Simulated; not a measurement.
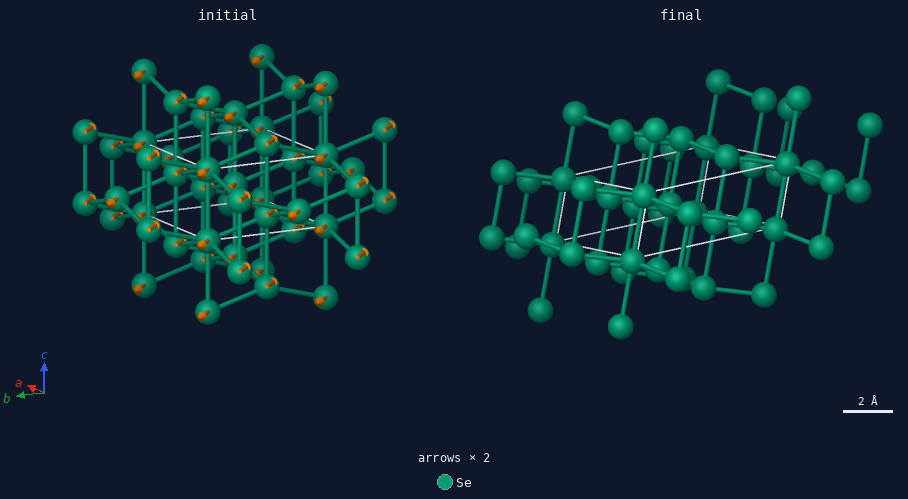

The structure of solid Se (a generated structure, set up in I4_1/amd) before (left) and after (right) a relaxation, at one scale. The orange arrows give the displacements (the part carried along by the change of the cell is left out), 2 times their true length.

A ball-and-stick model of the conventional cell (2 times the calculation's cell), seen from a free direction. Lengths and directions refer to the drawn axes.

Phase: beta-Sn type.

Computed with DFT, PBE, plane waves (420 eV) with PAW, scalar-relativistic. Settings: plane-wave cutoff 420 eV; k-point mesh 12 × 12 × 8; occupations fermi dirac; smearing width 0.1 eV; no spin polarisation; cell and atoms relaxed; force threshold 0.01 eV/Å; at most 60 steps.

Describe what moved and what it gained.

Answer. The largest moves relative to the cell, 0.61 Å, are those of Se atoms. The volume changes by +30.3 %, with a = b 5.515 → 6.643 Å (+20.5 %), c 3.011 → 2.845 Å (−5.5 %), α 90.0° → 102.8°, β 90.0° → 102.8°, γ 90.0° → 86.4°. Near-neighbour distances that change, for instance: Se–Se 2.859 → 4.430 Å, Se–Se 2.859 → 2.536 Å, Se–Se 3.011 → 2.845 Å. Bond angles that change, for instance: Se–Se–Se 94.0° → 130.8°. The space group (tolerance 0.01 Å) goes from I4_1/amd (No. 141) to C2/c (No. 15). After 22 accepted moves (27 points after the start) the energy has fallen by 258 meV per atom. Largest force component: 0.003 eV/Å at the start, 0.00079 eV/Å at the end. Pressure: −0.98 GPa at the start and −0.01 GPa at the end. The line search rejected the trial steps at points 3, 14, 24 of the run, counted from 0. At 2 points the geometry stayed and the basis and grid were re-selected for the new cell (energy shift of 12.6 meV per atom at most each time).

The PBE relaxation behind this (2 atoms in its input) took 11 min of wall time on one thread of Intel Xeon Platinum 8259CL (Skylake/Cascade Lake). The command was `dft run input.yaml --threads 1 --pin off --max-ram 3584MiB --backend cpu --events-out ev --progress --plain --runs-dir out`. The host was shared with other jobs. The program was a development build.
